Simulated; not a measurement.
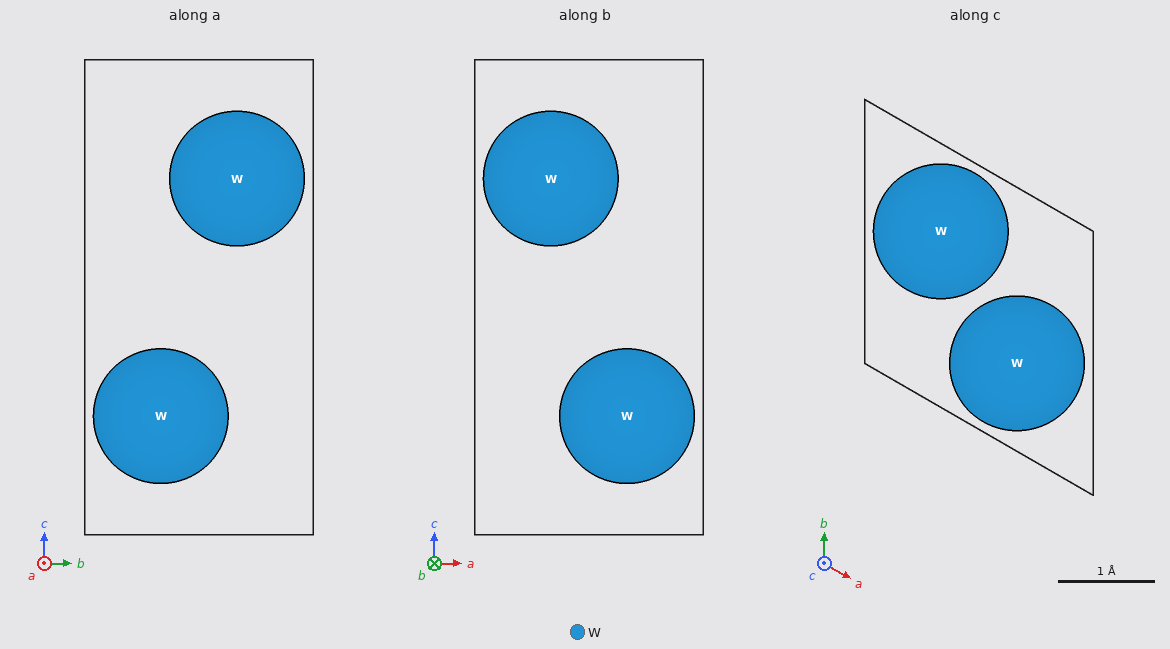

View along the a axis, along the b axis and along the c axis, drawn as a spheres-only model. The conventional unit cell is outlined; an atom on or near a face, edge or corner is repeated at each equivalent position.

Lattice parameters: a = 2.756 Å, b = 2.756 Å, c = 4.960 Å, α = 90.00°, β = 90.00°, γ = 120.00°. Put a along x and b in the xy plane.

Question: Convert the drawing into a POSCAR file.

Answer:
```
W
1.0
     2.756    0.000    0.000
    -1.378    2.387    0.000
     0.000    0.000    4.960
W
2
Direct
  0.3333 0.6667 0.7500
  0.6667 0.3333 0.2500
```

The structure comes from a structure type filled with this element by a generator (whether the element takes this form wasn't checked). Earlier steps of the study may have refined or changed the cell and positions. It was the input of a calculation with the program.

Timing: the r2SCAN single point behind this (2 atoms in its input) needed 64 s of wall time on one thread of Arm Neoverse V1, with a peak memory of 0.88 GiB. The host was shared, so the time is rough. The program was a development build.
